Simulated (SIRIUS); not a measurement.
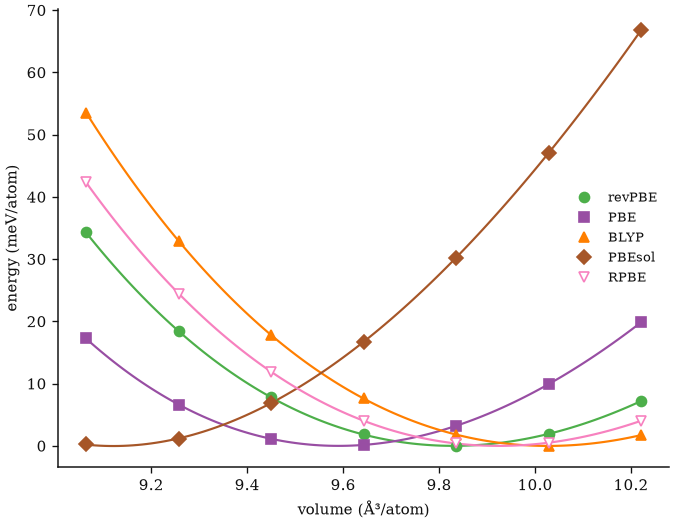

The picture above shows the energy against volume, with one curve for each functional, for CuO (space group P-6m2).

How it was computed, with SIRIUS 7.12.0: all-electron LAPW DFT, no spin polarisation; energies at scaled volumes of the given cell, shape and fractions fixed, counted from the fit's minimum, third-order Birch-Murnaghan fit. All runs: no spin polarisation.

| setting | value |
| --- | --- |
| k mesh | 6×6×5 |
| occupations | Fermi–Dirac |
| smearing width | 0.05 eV |
| potentials | all electron FP LAPW |

Order the curves by fitted equilibrium volume, smallest first.

PBEsol 9.121, PBE 9.590, revPBE 9.829, RPBE 9.924, BLYP 10.027 Å³/atom.

Note: coarse k mesh; the atomic fractions, and in a volume scan the shape, are frozen while scaling, which makes layered, chain and framework solids too stiff.

Run times: 5 timed runs behind this (inputs of 2 atoms) took 3.2 to 3.5 min of wall time each (median 3.3 min), on 2 threads of Arm Neoverse V2. The hosts were shared, so the times are rough.
